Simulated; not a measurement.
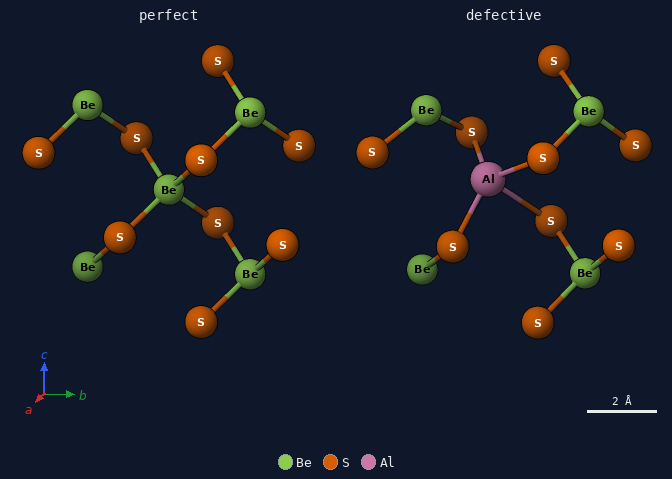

Left: perfect BeS. Right: the same region with one point defect, after relaxing the atoms in a supercell of 64 sites. The picture is a ball-and-stick view of the atoms within 4.6 Å of one point, in a slice 3.4 Å thick across the line of sight, seen slightly off an axis.

Method: DFT, PBEsol, PAW, plane waves. Set-up: plane-wave cutoff 420 eV; k-point mesh 1 × 1 × 1; mesh shifted by (0.25, 0.25, 0.25); no spin polarisation. Fermi-Dirac smearing of 0.01 eV. A uniform background neutralises the charged cell. The axes drawn are those of the host's conventional cell.

> Which defect is it?

A beryllium atom is replaced by aluminium.

The charge state of the cell is −1.

> How does the lattice respond?

In the host the Be atom has 4 S at 2.09 Å; the Al atom ends with 4 S at 2.24 to 2.67 Å. Of the host's atoms, a sulfur atom moves furthest from its site, by 0.29 Å. The Al atom itself moves about 0.68 Å from where it was put, the exact value depending on how a shift of the host is counted.

Limits of the set-up: the cell is charged, on a uniform background, and energies carry no finite-size correction.

A run of the PBEsol relaxation behind this (64 atoms in its input) needed 7.3 s on one NVIDIA GB200 GPU, with 8 threads of Arm Neoverse V2. The command was `dft run in.yaml --threads 8 --pin off --max-ram 118750MiB --runs-dir r --events-out ev --progress --plain --backend cuda --devices 0, --max-vram 170GiB`. The machine was shared, and the program was a development build.
